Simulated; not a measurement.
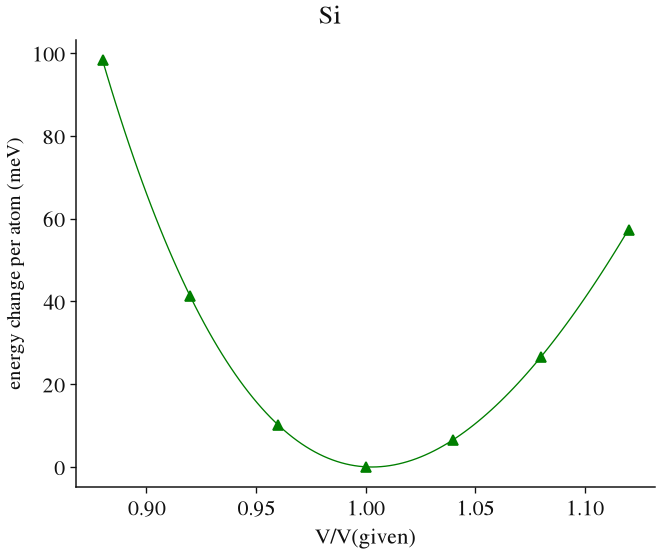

The figure shows the energy change per atom against V/V(given) for Si, space group Pm-3m (No. 221).

The given structure:
```cif
data_structure
_symmetry_space_group_name_H-M 'P 1'
_symmetry_Int_Tables_number 1
_cell_length_a 2.5303
_cell_length_b 2.5303
_cell_length_c 2.5303
_cell_angle_alpha 90.000
_cell_angle_beta 90.000
_cell_angle_gamma 90.000
_cell_volume 16.20
loop_
_atom_site_label
_atom_site_type_symbol
_atom_site_fract_x
_atom_site_fract_y
_atom_site_fract_z
_atom_site_occupancy
Si1 Si 0.00000 0.00000 0.00000 1
```

Computed with an electronic-structure code: plane-wave DFT, scalar-relativistic PAW made under PBE with cores redone for the functional, no dispersion; the given relaxed cell is scaled uniformly, energy at zero smearing counts from the unscaled cell, pressure at the given Fermi-Dirac smearing is positive in compression. Level: PBE, no spin polarisation.

- wave cutoff: 420 eV
- smearing width: 0.1 eV
- k mesh: 14×14×14

V(given) is 16.20 Å³/atom.

From this curve and the settings, what does the calculation give for the pressure at the same points?

The pressure falls from 17.70 GPa at V/V(given) 0.88 to −8.68 GPa at 1.12, and changes sign near 1.00.

```
V/V(given)  pressure (GPa)
      0.88           17.70
      0.92           10.65
      0.96            4.94
      1.00            0.34
      1.04           -3.35
      1.08           -6.32
      1.12           -8.68
```

Run times: 7 timed runs behind this (PBE equation of state) took 1.5 to 2.6 s of wall time each (median 1.9 s), on one thread of Intel Xeon Platinum 8259CL (Skylake/Cascade Lake). Launch command: `dft run input.yaml --threads 1 --pin off --max-ram 3584MiB --backend cpu --events-out ev --progress --plain --runs-dir out`. The hosts were shared, so the times are rough. The program was a development build.
